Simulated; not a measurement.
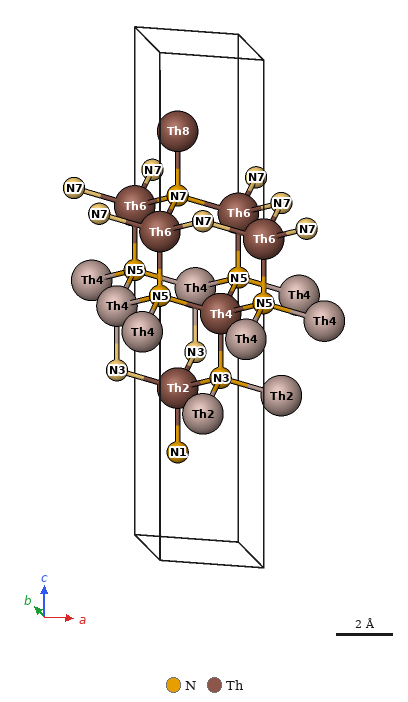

**Figure 1.** The input geometry (ball-and-stick view of the cell of the calculation, with the vacuum cut short, seen slightly off an axis; neighbours outside the cell are drawn fainter; atoms are numbered from 1 in the order of the input). Near neighbours in the crystal (not all of them lie inside the picture): N has 1 Th at 2.41 Å; Th has 4 N at 2.41 Å; N has 4 Th at 2.41 Å; Th has 1 N at 2.41 Å.

**Run report: ThN, single-point calculation**

ThN (slab, 8 atoms in the cell), computed with DFT PBE, scalar-relativistic, plane waves, PAW, no spin polarisation.

It belongs to a series of runs on one base structure; here: (1 1 1) slab cut from the bulk. Figures and captions count atoms from 1; the log counts them from 0 in places.

Input:
```yaml
crystal:
  lattice:
    - [3.9305452021, 0.0, 0.0]
    - [-1.9652726011, 3.4039519958, 0.0]
    - [0.0, 0.0, 27.0347876953]
  atoms:
    - { symbol: "N", position: [0.3333333333, 0.6666666667, 0.2774203402] }
    - { symbol: Th, position: [0.3333333333, 0.6666666667, 0.3664522041] }
    - { symbol: "N", position: [0.6666666667, 0.3333333333, 0.3961294921] }
    - { symbol: Th, position: [0.6666666667, 0.3333333333, 0.485161356] }
    - { symbol: "N", position: [0.0, 0.0, 0.514838644] }
    - { symbol: Th, position: [0.0, 0.0, 0.6038705079] }
    - { symbol: "N", position: [0.3333333333, 0.6666666667, 0.6335477959] }
    - { symbol: Th, position: [0.3333333333, 0.6666666667, 0.7225796598] }
basis:
  ecutwfc: 420
kpoints:
  mp_grid: { grid: [9, 9, 1] }
hamiltonian:
  xc: pbe
scf:
  occupations: { method: gaussian, width: 0.1 }
output:
  forces: true
  eigenvalues: true
efield:
  axis: 3
  dipole_correction: true
  ramp_width: 0.04
```

Machine: 2 threads of Arm Neoverse V1, 24 GiB of memory available, shared host.

Launch command:
```bash
dft run input.yaml --threads 2 --pin off --max-ram 4096MiB --backend cpu --events-out ev --progress --plain --runs-dir out
```

Log:
```
Engine: dft, aarch64-unknown-linux-gnu
Pseudopotentials: kind: paw
Pseudopotential: N, paw, valence charge 5, recommended cutoff 420 eV (normal), N.paw
Pseudopotential: Th, paw, valence charge 12, recommended cutoff 420 eV (normal), Th.paw
Functional definition: PBE
  parameter kappa = 0.804
  parameter beta = 0.06672455060314922
  exchange = pbe_x(kappa = kappa, mu = beta*pi^2/3)
  correlation = pbe_c(beta = beta)
Crystal: 8 atoms, lattice volume = 361.709 Å³
Basis set: ecut = 420 eV, 7159 PW (Γ), exchange–correlation on 54×54×384 points (8 copies of the dense FFT grid, shifted against one another)
Bands: 42, of which v1, the nominal top of the filled ones, is band 34 counted from 1 (33 counted from 0)
Symmetry: 6 space group operations
Space group: P3m1 (ITA 156), of the structure as read, at distance tolerance 7.1e-5 Å
k-points: 12 of 81 (time reversal used)
Non-local potential: N, projectors of the file, l = 0: 2, l = 1: 2, l = 2: 1
Non-local potential: Th, projectors of the file, l = 0: 3, l = 1: 2, l = 2: 2, l = 3: 3
PAW form: soft (Blöchl's): semilocal exchange-correlation on the pseudo side does not see the compensation charge
PAW one-centre angular grid: N, 110 points (default); XC on 64 Gauss nodes
PAW one-centre angular grid: Th, 590 points (default); XC on 64 Gauss nodes
Initial density: superposition of atomic densities (neutral atoms: chi_scale 0, normalization atom), corrected by the library's trained network
Initial wavefunctions: pseudopotential atomic-orbital guess
Functional: x = pbe(κ = 0.804, μ = 0.2195149727645171), c = pbe(β = 0.06672455060314922)
SCF iter   1: F=—  HF=-54473.173040 eV  |F-HF|=—  |Δ(HF+E_count)|=         —  Δρ=2.48e-2  dr2=4.43e1  ethr=1.77e-3  p=0.307 e·Å  D=1.53e-1 V/Å  ΔV_dip=-4.15 eV  dr2_dipole=4.00e1  V_vac-E_F(+/−)=3.59/7.73 eV  ⟨swp⟩=9.0  Hψ=2839  notcnv=0
efield: sawtooth ramp at fractional position 0.9800 (placed from the atoms, in the widest stretch of the axis that holds none; the zero of the levels goes with the place), width 0.0400; the density the first Hamiltonian is built on has a dipole p = 0.307 e·Å; the dipole correction subtracts the counter field D = 1.53e-1 V/Å, which shifts the + side's vacuum level by -4.15 eV against the − side's; the planar-averaged density in the ramp window peaks in size at 1.1e-4 e/Å³
preconditioner: auto → LDOS  [metal: Δε(μ)=0.028 eV  Ē_g=10.855 eV  σ=0.100 eV  W_gap=0.15  n_scr=58 (ndim 8)  ℏωp=15.1 eV  f_vac=0.433  D(μ)=12.98/eV (n_scr^D=110)  β→1.0]
SCF iter   2: F=—  HF=-54473.172119 eV  |F-HF|=—  |Δ(HF+E_count)|=   9.22e-4  Δρ=2.66e-2  dr2=3.81e1  ethr=1.77e-3  p=0.410 e·Å  D=2.05e-1 V/Å  ΔV_dip=-5.55 eV  dr2_dipole=3.68e1  V_vac-E_F(+/−)=2.48/8.03 eV  ⟨swp⟩=4.4  Hψ=1000  notcnv=0  defer=17
SCF iter   3: F=—  HF=-54472.886379 eV  |F-HF|=—  |Δ(HF+E_count)|=   2.86e-1  Δρ=1.25e-2  dr2=7.73e0  ethr=1.77e-3  p=0.370 e·Å  D=1.85e-1 V/Å  ΔV_dip=-5.00 eV  dr2_dipole=6.48e0  V_vac-E_F(+/−)=2.94/7.94 eV  ⟨swp⟩=2.9  Hψ=831  notcnv=0  defer=16
SCF iter   4: F=—  HF=-54472.850233 eV  |F-HF|=—  |Δ(HF+E_count)|=   3.61e-2  Δρ=2.04e-3  dr2=3.08e-1  ethr=1.77e-3  p=0.357 e·Å  D=1.79e-1 V/Å  ΔV_dip=-4.83 eV  dr2_dipole=2.42e-1  V_vac-E_F(+/−)=3.08/7.91 eV  ⟨swp⟩=2.2  Hψ=730  notcnv=0  defer=13
SCF iter   5: F=—  HF=-54472.848641 eV  |F-HF|=—  |Δ(HF+E_count)|=   1.59e-3  Δρ=1.93e-3  dr2=1.49e-1  ethr=4.52e-4  p=0.369 e·Å  D=1.85e-1 V/Å  ΔV_dip=-5.00 eV  dr2_dipole=1.19e-1  V_vac-E_F(+/−)=2.95/7.95 eV  ⟨swp⟩=1.8  Hψ=527  notcnv=0  defer=12
SCF iter   6: F=—  HF=-54472.848595 eV  |F-HF|=—  |Δ(HF+E_count)|=   4.57e-5  Δρ=1.21e-3  dr2=7.31e-2  ethr=2.19e-4  p=0.372 e·Å  D=1.86e-1 V/Å  ΔV_dip=-5.03 eV  dr2_dipole=6.02e-2  V_vac-E_F(+/−)=2.93/7.96 eV  ⟨swp⟩=1.1  Hψ=493  notcnv=0  defer=12
SCF iter   7: F=—  HF=-54472.847927 eV  |F-HF|=—  |Δ(HF+E_count)|=   6.69e-4  Δρ=1.72e-4  dr2=4.13e-4  ethr=1.07e-4  p=0.374 e·Å  D=1.87e-1 V/Å  ΔV_dip=-5.05 eV  dr2_dipole=2.20e-4  V_vac-E_F(+/−)=2.92/7.97 eV  ⟨swp⟩=1.8  Hψ=607  notcnv=0  defer=12
SCF iter   8: F=—  HF=-54472.847689 eV  |F-HF|=—  |Δ(HF+E_count)|=   2.38e-4  Δρ=5.66e-5  dr2=5.49e-5  ethr=6.07e-7  p=0.375 e·Å  D=1.87e-1 V/Å  ΔV_dip=-5.07 eV  dr2_dipole=7.85e-6  V_vac-E_F(+/−)=2.90/7.97 eV  ⟨swp⟩=2.8  Hψ=791  notcnv=0  defer=12
SCF iter   9: F=—  HF=-54472.847885 eV  |F-HF|=—  |Δ(HF+E_count)|=   1.96e-4  Δρ=2.51e-5  dr2=7.40e-6  ethr=8.07e-8  p=0.375 e·Å  D=1.88e-1 V/Å  ΔV_dip=-5.07 eV  dr2_dipole=6.45e-7  V_vac-E_F(+/−)=2.90/7.97 eV  ⟨swp⟩=2.5  Hψ=714  notcnv=0  defer=12
SCF iter  10: F=—  HF=-54472.847886 eV  |F-HF|=—  |Δ(HF+E_count)|=   9.78e-7  Δρ=1.10e-5  dr2=7.62e-6  ethr=1.09e-8  p=0.375 e·Å  D=1.88e-1 V/Å  ΔV_dip=-5.07 eV  dr2_dipole=3.98e-6  V_vac-E_F(+/−)=2.90/7.97 eV  ⟨swp⟩=2.2  Hψ=651  notcnv=0  defer=12
SCF iter  11: F=—  HF=-54472.847886 eV  |F-HF|=—  |Δ(HF+E_count)|=   2.60e-7  Δρ=8.60e-6  dr2=1.01e-6  ethr=1.09e-8  p=0.375 e·Å  D=1.88e-1 V/Å  ΔV_dip=-5.07 eV  dr2_dipole=7.43e-9  V_vac-E_F(+/−)=2.90/7.97 eV  ⟨swp⟩=1.0  Hψ=492  notcnv=0  defer=12
SCF iter  12: F=—  HF=-54472.847886 eV  |F-HF|=—  |Δ(HF+E_count)|=   1.34e-7  Δρ=3.75e-6  dr2=1.39e-7  ethr=1.48e-9  p=0.375 e·Å  D=1.88e-1 V/Å  ΔV_dip=-5.07 eV  dr2_dipole=1.84e-8  V_vac-E_F(+/−)=2.90/7.97 eV  ⟨swp⟩=2.1  Hψ=606  notcnv=0  defer=12
SCF iter  13: F=-54472.847886 eV  HF=-54472.847886 eV  |F-HF|=7.70e-9  |Δ(HF+E_count)|=   5.97e-8  Δρ=1.25e-6  dr2=1.91e-8  ethr=1.47e-10  p=0.375 e·Å  D=1.88e-1 V/Å  ΔV_dip=-5.07 eV  dr2_dipole=6.52e-9  V_vac-E_F(+/−)=2.90/7.97 eV  ⟨swp⟩=20.6  Hψ=2776  notcnv=0
SCF 1 converged in 13 iterations: F = -54472.847886 eV  dr2 = 1.91e-8
  greatest PAW one-centre occupation: 0.980 electrons in one spin orbital (limit 2), on the Th atom at site 7 (counted from 0), in its partial waves of l = 0
```

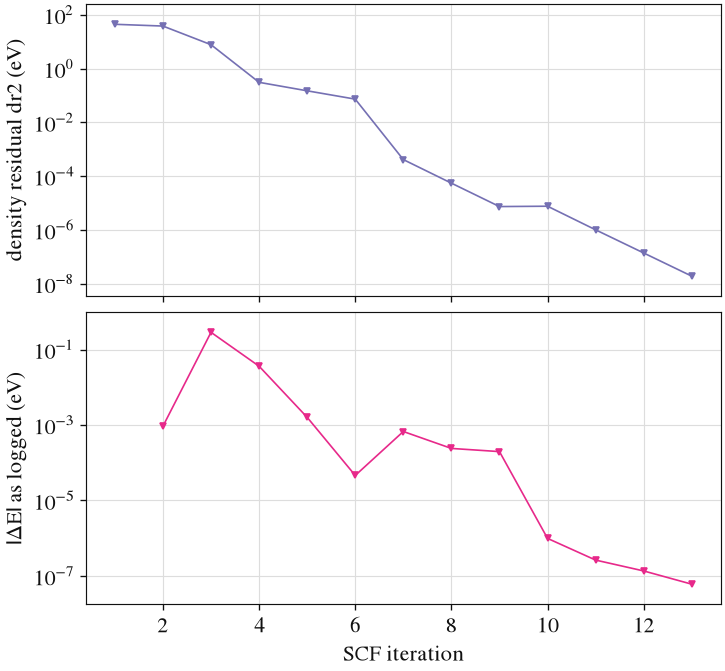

**Figure 2.** Convergence of the self-consistent field: density residual dr2 and size of the energy change against the SCF iteration. The residual falls almost steadily, with no more than small rises.

```
SCF converged after 13 iterations
Free energy (F): -54472.847886 eV
Harris-Foulkes:  -54472.847886 eV  (|F-HF|=7.70e-9)
Internal energy: -54472.757409 eV  (E = F + TS)
E sigma→0 (E₀):  -54472.802648 eV
Entropy (-TS):   -0.090477 eV (-11.310 meV/atom)
Fermi energy:    3.406854 eV
Dipole field:    D = 0.187696 V/Å  (p = 0.375191 e·Å, saw-weighted, corrected)
Work function:   Φ+ = 2.8978 eV   Φ− = 7.9722 eV
Levels:          The Fermi level and band energies are counted from a zero that moves with the ramp; work functions are not
--- Per-component energies (eV) ---
  E_band       = -689.973111
  E_kinetic    = 1403.497808
  E_local      = -39960.008770  (includes V_loc(G=0)·N_el)
  E_nonlocal   = 820.559964
  E_hartree    = 19157.615957
  E_xc         = -1786.733380
  E_vxc        = -1003.189883  (∫ρ·V_xc dr)
  E_paw        = -48701.499119  (= ΣΔE_a)
  E_vpaw       = -259.823325  (= ΣTr[D̂ρ^β])
  E_aug_tail   = 0.000351  (compensation charges beyond the density's cutoff)
  E_efield     = 0.035211  (sawtooth field / dipole correction)
  E_vefield    = -6.254443  (∫n·V_field dr)
  E_ewald      = 14593.774569
  E_smearing   = -0.090477  (= −TS)
  E_closure    = 0.000000  (closes the sum)
  Σ components = -54472.847886   (vs F -54472.847886, Δ=0.00e0)
--- Forces (eV/Å), atoms counted from 1 ---
  atom   1  N      0.00000000    -0.00000000     3.58806763
  atom   2  Th    -0.00000000     0.00000000    -3.35119933
  atom   3  N      0.00000000     0.00000000     0.22667486
  atom   4  Th    -0.00000000     0.00000000    -0.47886929
  atom   5  N      0.00000000     0.00000000    -0.24206807
  atom   6  Th     0.00000000     0.00000000     0.88194926
  atom   7  N      0.00000000    -0.00000000     0.61700783
  atom   8  Th    -0.00000000     0.00000000    -1.24160277
  max |Σ_I F_I| component: 3.99e-5 eV/Å
--- Band table (eV; the first three rows and the last of 12) ---
  k-point 0: bands = ["-36.7906", "-36.2064", "-36.0114", "-35.9634", "-15.5746", "-15.1905", "-14.4527", "-14.1556", "-14.1556", "-13.9754", "-13.9754", "-13.8660", "-13.7737", "-13.7737", "-13.6718", "-13.6718", "-10.7457", "-10.0865", "-9.7367", "-7.7143", "-1.2571", "-1.1466", "-1.1466", "-0.8722", "-0.8081", "-0.8081", "-0.6099", "-0.6099", "-0.2088", "0.2951", "1.9016", "2.7223", "3.1483", "3.3508", "3.5782", "3.5782", "3.7622", "4.2323", "4.3701", "4.5448", "4.5448", "4.8363"]
  k-point 1: bands = ["-36.7856", "-36.1990", "-36.0048", "-35.9569", "-15.5611", "-15.2065", "-14.5608", "-14.2558", "-14.1787", "-14.0988", "-14.0126", "-13.9640", "-13.9326", "-13.8048", "-13.7863", "-13.7015", "-10.5063", "-9.9106", "-9.5723", "-7.7047", "-1.3857", "-1.1586", "-1.0489", "-0.9690", "-0.7616", "-0.6823", "-0.5458", "-0.4637", "-0.0901", "0.6328", "2.1889", "2.8016", "3.2786", "3.3921", "3.5553", "3.5744", "3.7142", "3.7712", "4.3197", "4.5048", "4.5772", "4.7460"]
  k-point 2: bands = ["-36.7728", "-36.1802", "-35.9879", "-35.9401", "-15.5617", "-15.2971", "-14.9339", "-14.5060", "-14.3633", "-14.2793", "-14.2367", "-14.1036", "-14.0641", "-13.8827", "-13.8506", "-13.7752", "-10.0493", "-9.5713", "-9.2638", "-7.6828", "-1.6049", "-1.0539", "-0.9615", "-0.8083", "-0.7237", "-0.3683", "-0.2619", "-0.0844", "0.0820", "1.4026", "2.5059", "2.9782", "3.1146", "3.3430", "3.4177", "3.5072", "3.6192", "3.9102", "4.2290", "4.4722", "4.5986", "4.6257"]
  k-point 11: bands = ["-36.7420", "-36.1345", "-35.9470", "-35.8995", "-15.7089", "-15.5993", "-15.5977", "-14.7202", "-14.7195", "-14.7044", "-14.4974", "-14.4770", "-14.4399", "-14.1280", "-14.0366", "-14.0025", "-9.0454", "-8.9248", "-8.8568", "-7.6488", "-0.8685", "-0.7158", "-0.6745", "-0.1473", "-0.1215", "0.0662", "0.2854", "0.2936", "0.3736", "2.5516", "2.7764", "2.9293", "3.2859", "3.3931", "3.4654", "3.7967", "3.8279", "3.9645", "3.9881", "4.4301", "4.4936", "4.7731"]
```

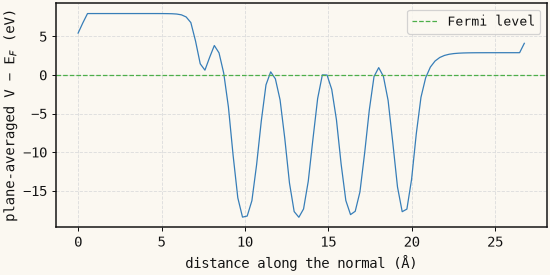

**Figure 3.** Plane average of the electrostatic potential energy of an electron across the cell, from the Fermi level. The vacuum level lies 2.90 eV above the Fermi level on the upper side and 7.97 eV on the lower.

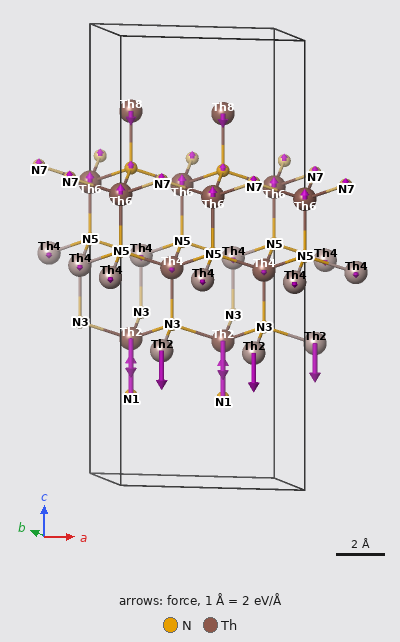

**Figure 4.** Forces on the atoms as pink arrows (ball-and-stick view of the 2 × 1 repeat of the cell, with the vacuum cut short, seen slightly off an axis; neighbours outside the cell are drawn fainter; atoms are numbered from 1 in the order of the input); the smallest are left out. The largest act on N1 (3.59 eV/Å); Th2 (3.35 eV/Å); Th8 (1.24 eV/Å). The geometry is not a stationary point of this energy.

Summary:

```csv
quantity,value
outcome,converged
electrons treated,68
free energy,−54472.8479 eV
"work function, top face",2.90 eV
"work function, bottom face",7.97 eV
Fermi energy,3.407 eV
gap on the k-point mesh,none (metallic)
work function (upper face),2.90 eV
largest force (length of the vector),3.588 eV/Å
wall time,14 s (CPU time 27 s)
peak memory,0.59 GiB
```

Remarks:

Spin–orbit coupling is left out, which matters for Th.
